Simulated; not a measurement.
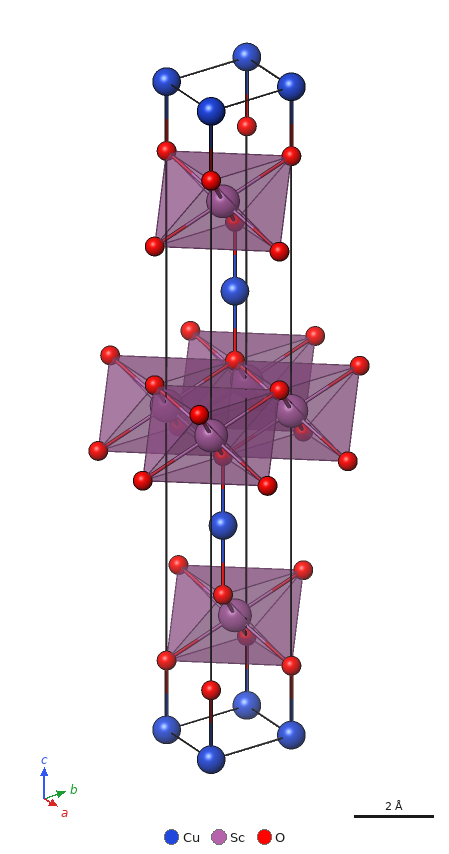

Structure drawing (polyhedral), viewed slightly off an axis. The outline marks the conventional unit cell. A few atoms beyond the faces are included.

ScCuO₂, space group R-3m (No. 166), a = 3.22 Å, b = 3.22 Å, c = 17.03 Å, α = 90.00°, β = 90.00°, γ = 120.00°.

Level of theory and settings: Hartree-Fock, plane waves, PAW, plane waves up to 420 eV, k-points about 0.38 Å⁻¹ apart, no spin polarisation.

**How large a gap does the method give, if there is one?**

An insulator at this level, with a gap of 11.98 eV, indirect; the smallest direct gap is 12.16 eV.

**Under what pressure is the structure?**

The computed pressure is 8.8 GPa (compressed: it would expand). The stress isn't hydrostatic: its largest component is 14.0 GPa in size.

The cell started as a structure type filled with these elements by a generator (whether the compound takes this form wasn't checked). Earlier steps of the study, as a rule a relaxation of our own, may have changed the cell and positions, so they can lie some per cent off the listed ones. A calculation with the program used it as input.

At this level of theory the run's own cell isn't at rest (compressed, at 9 GPa), so its distances can differ from those at equilibrium, the more so the softer the solid.

Run time: the run behind this (4 atoms in its input) took 3.7 min on 2 threads of Arm Neoverse V1, with a peak memory of 1.7 GiB. The command was `dft run input.yaml --threads 2 --pin off --max-ram 2211MiB --backend cpu --events-out ev --progress --plain --runs-dir out`. The host was shared, so the time is rough. The program was a development build.
